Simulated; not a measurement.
Consider Lu$_{2}$CCl$_{2}$.

```cif
data_structure
_symmetry_space_group_name_H-M 'P 1'
_symmetry_Int_Tables_number 1
_cell_length_a 5.3528
_cell_length_b 5.5148
_cell_length_c 8.2508
_cell_angle_alpha 90.000
_cell_angle_beta 90.000
_cell_angle_gamma 90.000
_cell_volume 243.56
loop_
_atom_site_label
_atom_site_type_symbol
_atom_site_fract_x
_atom_site_fract_y
_atom_site_fract_z
_atom_site_occupancy
Lu1 Lu 0.50000 0.50000 0.25589 1
Lu2 Lu 0.00000 0.00000 0.75589 1
Lu3 Lu 0.00000 0.00000 0.24411 1
Lu4 Lu 0.50000 0.50000 0.74411 1
C1 C 0.00000 0.00000 0.00000 1
C2 C 0.50000 0.50000 0.50000 1
Cl1 Cl 0.50000 0.00000 0.72114 1
Cl2 Cl 0.00000 0.50000 0.22114 1
Cl3 Cl 0.50000 0.00000 0.27886 1
Cl4 Cl 0.00000 0.50000 0.77886 1
```

Space group Immm; a structure from a database of computed crystals, not necessarily the ambient phase; started from the Li2PdO2-71 prototype, which need not be the ambient phase.

Computed with DFT, r2SCAN+rVV10, plane waves, PAW.

Question: What can the converged valence pseudo-density and electron localisation function tell about the bonding?

Answer: Lu–C (2.01 Å): the density is about 1 e/Å³ at the midpoint; the ELF peaks at about 0.85 in the valence shell of C, 0.6 Å from its nucleus, and is about 0.35 at the midpoint.
Lu–Cl (2.76 Å): the density is about 0.22 e/Å³ at the midpoint; the ELF peaks at about 0.85 in the valence shell of Cl, 0.8 Å from its nucleus, and is about 0.15 at the midpoint: no shared electron pair shows on this line.

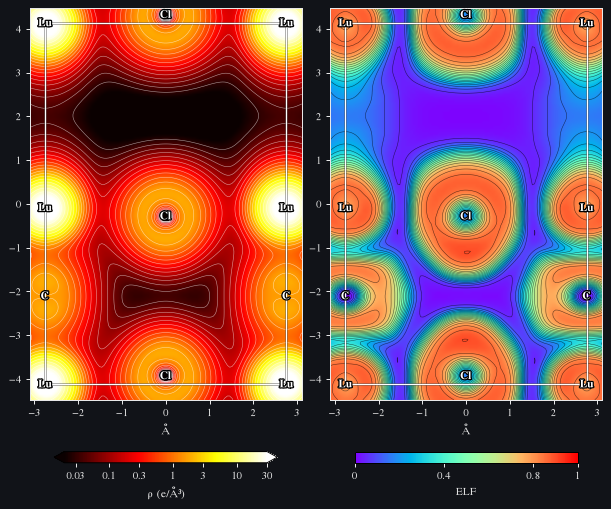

Computed valence pseudo-density and electron localisation function on the (100) plane of the conventional cell, in this order. 

The density is the valence pseudo-density of a PAW calculation; it isn't the true density close to the nuclei.

Run time: the r2SCAN+rVV10 single point behind this (5 atoms in its input) took 38 s on 2 threads of Intel Xeon Platinum 8488C (Sapphire Rapids), with a peak memory of 1.2 GiB. Launch command: `dft run input.yaml --threads 2 --pin off --max-ram 2211MiB --backend cpu --events-out ev --progress --plain --runs-dir out`. The host was shared, and the program was a development build.
